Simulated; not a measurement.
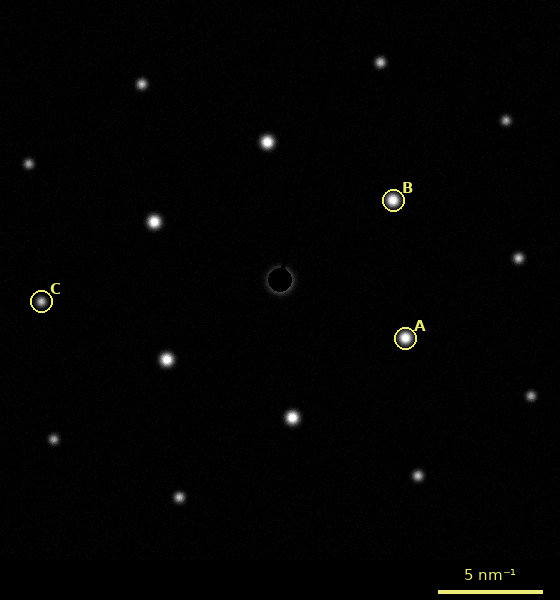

Computed electron diffraction pattern, 100 kV, single scattering only, B = 0.8 Å². The zone axis points towards the electron source and the pattern is seen from the source side.

The sample is Ta, space group Fm-3m (No. 225), a = 4.241 Å. Structure: the input geometry of an electronic-structure calculation (not necessarily at equilibrium); the starting structure was generated, so it need not be a known form of this composition.

```tsv
atom	site	symmetry	x	y	z
Ta	4a	m-3m	0.0000	0.0000	0.0000
```

Spot A is indexed -2 0 2 and spot B 0 -2 2.

Q: Index the other marked spot.

A: C = −A − B = 2 2 -4 (d = 0.866 Å).

Q: Give [uvw].

A: The cross product of A and B is parallel to [111]; every spot obeys hu + kv + lw = 0.

Q: What are the spacings of A and B and the angle between them?

A: d(A) = 1.499 Å, d(B) = 1.499 Å, and the angle is 60.0°.

Time and hardware: the run behind this took 1.4 s (wall time) on 2 threads of Arm Neoverse V2. The host was shared with other jobs. The program was a development build.
